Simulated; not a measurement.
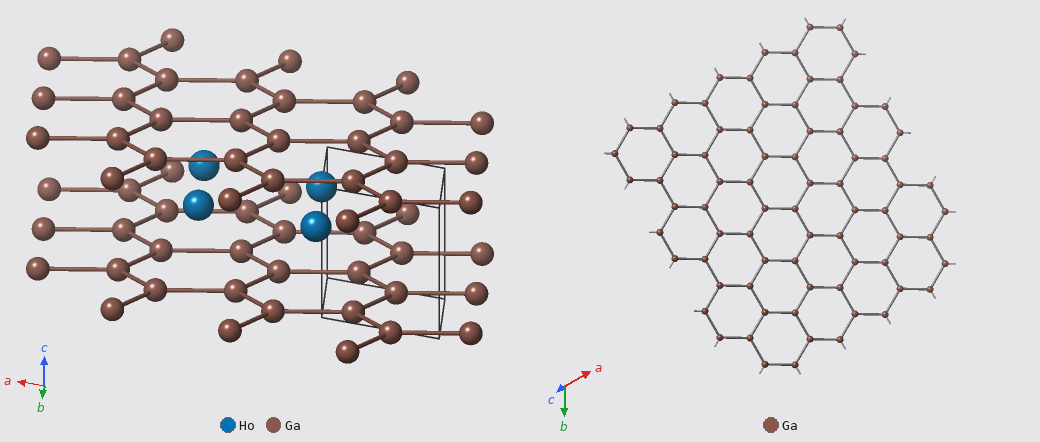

Left: the structure. Right: its underlying net. Nodes are coloured by element. One layer is drawn. Short stubs are edges that leave the cut-out.

System HoGa2 (space group P6/mmm, No. 191); source of the atomic positions: the end point of a relaxation with DFT PBEsol, scalar-relativistic, plane waves, PAW.

Bonds are taken as Ga–Ga below 2.7 Å; Ho is left out of the net, as the electropositive filling of the structure; no other contact counts. Atoms with one bond or none are removed and atoms with two bonds are replaced by edges, until no such atom is left.

The result is a uninodal 3-connected, two-periodic (layers) net: Ga is a 3-connected node. It is the hcb net, known from graphene. The layers lie parallel to (001).

```tsv
node	links	point symbol	coordination sequence
Ga	3	6³	3 6 9 12 15
```

Time and hardware: the PBEsol cell relaxation behind this (3 atoms in its input) took 66 s on 4 threads (processor not recorded). The program was a development build.
